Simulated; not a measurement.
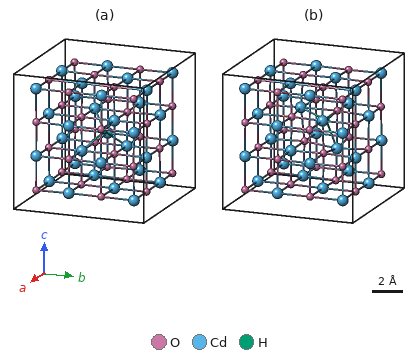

The structure of a defect cell of composition O₃₂Cd₃₂H before (left) and after (right) a relaxation, at one scale.

Style: ball-and-stick. Shown: the cell of the calculation (origin shifted), slightly off an axis.

Level of theory: DFT, PBEsol, PAW, plane waves. Set-up: plane-wave cutoff 420 eV; k-point mesh 1 × 1 × 1; mesh shifted by (0.25, 0.25, 0.25); collinear spin; atoms relaxed in a fixed cell; force threshold 0.03 eV/Å; at most 80 steps.

> Summarise the run.

Over 9 geometry steps the energy falls by 2.360 eV per cell of the calculation. Largest force component: 0.7 eV/Å at the start, 0.025 eV/Å at the end. The H atom moves most: 1.14 Å along [−1 1 1]. Largest moves by element: H 1.14 Å, Cd 0.23 Å, O 0.11 Å. The cell doesn't change. Among the contacts that change: Cd–H 2.036 → 3.168 Å, H–O 2.018 → 0.986 Å, Cd–O 2.334 → 2.601 Å, Cd–O 2.351 → 2.615 Å. New near contacts form, among them: H–O (2.02 → 0.99 Å). Near contacts open, among them: Cd–H (2.04 → 3.17 Å). Among the angles between lasting bonds that change: Cd–O–Cd 89.4° → 102.7°, Cd–O–Cd 90.3° → 103.6°, Cd–O–Cd 91.5° → 102.9°. The program noted that the starting moments weren't kept. Cost: 10 s on 1 × NVIDIA GB200 with 8 threads of Arm Neoverse-V2, peak memory 2 GiB.
